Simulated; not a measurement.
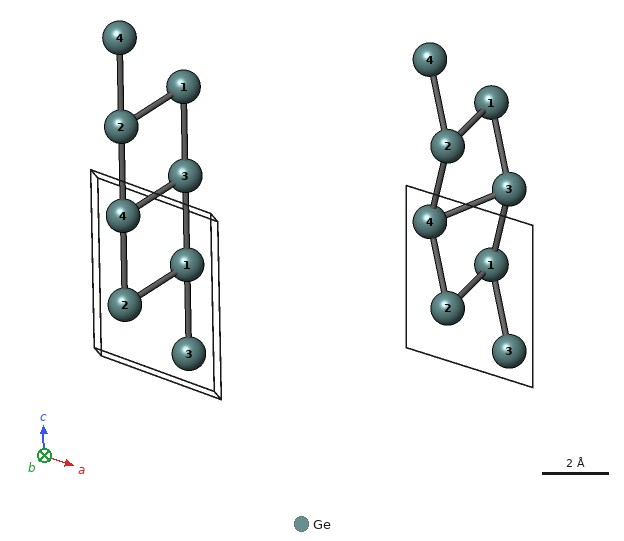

Two geometries of solid Ge (a generated structure, set up in C2/c), drawn at one scale. One is the start of a relaxation, the other its converged end. The picture is a ball-and-stick view of the cell of the calculation, repeated 1 × 1 × 2 with one cell outlined, seen along the b axis.

All numbers below come from DFT PBE, scalar-relativistic, plane waves, PAW. Set-up: plane-wave cutoff 420 eV; k-point mesh 12 × 12 × 10; occupations gaussian; smearing width 0.1 eV; no spin polarisation; cell and atoms relaxed; force threshold 0.01 eV/Å; at most 80 steps.

### Which of the two is the end point?

The left one is the relaxed one. The energy falls by 0.365 eV per cell of the calculation in 9 accepted moves (12 points after the start). The largest force component goes from 0.092 to 0.00094 eV/Å. Pressure: 0.61 GPa at the start and 0.01 GPa at the end. The line search rejected the trial step at point 5 of the run, counted from 0. At 2 points the geometry stayed and the basis and grid were re-selected for the new cell (energy shift of 2.7 meV per cell of the calculation at most each time). The largest moves relative to the cell, 0.36 Å, are those of Ge1, Ge2, Ge3 and Ge4. Ge1 goes roughly along [1 −1 0]. Cell: a = b 4.083 → 3.936 Å (−3.6 %), c 5.202 → 5.741 Å (+10.4 %), α 106.6° → 111.3°, β 106.6° → 111.3°, γ 90.4° → 82.0°. Volume −2.6 %. Some distances before and after: Ge1–Ge2 2.807 → 3.345 Å, Ge1–Ge4 2.985 → 2.687 Å, Ge1–Ge3 2.725 → 2.870 Å, Ge1–Ge2 (another image) 2.774 → 2.694 Å. Bond angles that change, for instance: Ge3–Ge1–Ge3 145.3° → 180.0°, Ge3–Ge1–Ge4 86.7° → 106.0°, Ge3–Ge1–Ge4 93.3° → 74.0°. The space group (tolerance 0.01 Å) goes from C2/c (No. 15) to Imma (No. 74).

The PBE cell relaxation behind this (4 atoms in its input) took 27 min on one thread of Intel Xeon at 2.5 GHz (Skylake/Cascade Lake), with a peak memory of 0.98 GiB. Command: `dft run input.yaml --threads 1 --pin off --max-ram 2560MiB --backend cpu --events-out ev --progress --plain --runs-dir out`. The host was shared with other jobs. The program was a development build.
